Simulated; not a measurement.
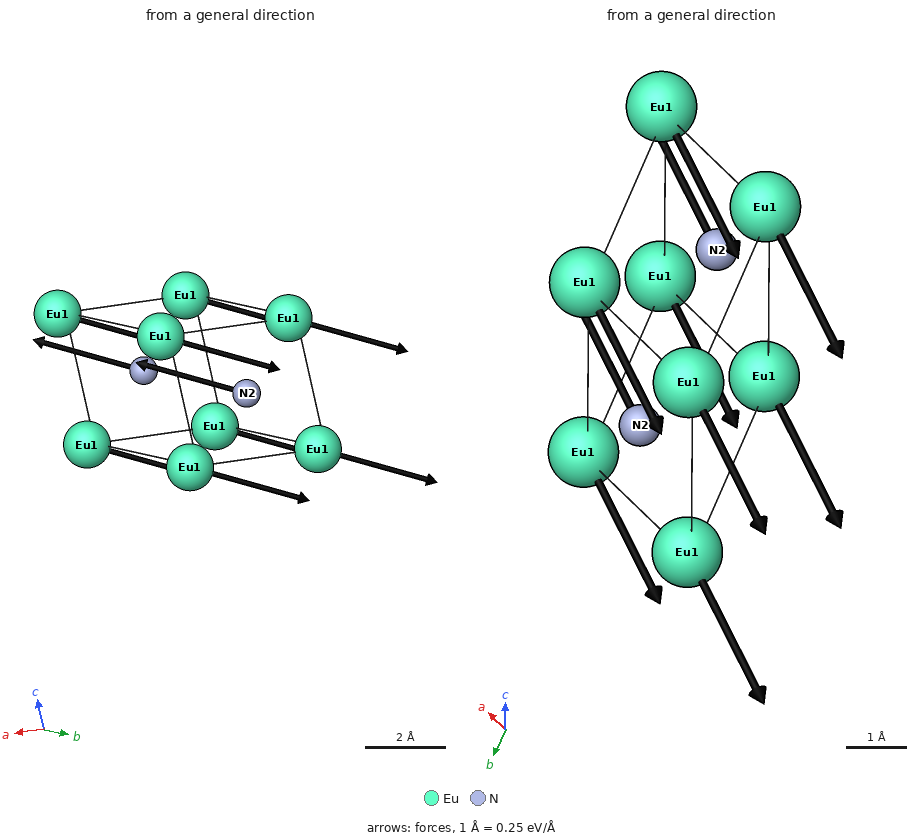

View from two general directions, drawn as a spheres-only model. Atoms at the boundary of the cell (the run's own, in a reduced setting) (the box) are drawn once for each face, edge or corner they touch. The arrows are the computed forces on the atoms.

System: EuN. Results below were computed with an electronic-structure code, DFT, PAW plane waves, PBE; the settings were plane waves up to 420 eV, k-points about 0.37 Å⁻¹ apart, Fermi-Dirac smearing of 0.1 eV, collinear spins.

**Is the structure at rest?**

No. The atoms still feel forces of up to about 0.65 eV/Å, far above a usual threshold of 0.01 to 0.03 eV/Å.

**Which atom is furthest from force balance?**

Eu1 and N2, about 0.65 eV/Å.

Shown is a known structure type with the cell strained and the atoms shaken on purpose, as it stood before any relaxation. A calculation with the program used it as input.

The run behind this (2 atoms in its input) took 17 s on one thread (processor not recorded). The program was a development build.
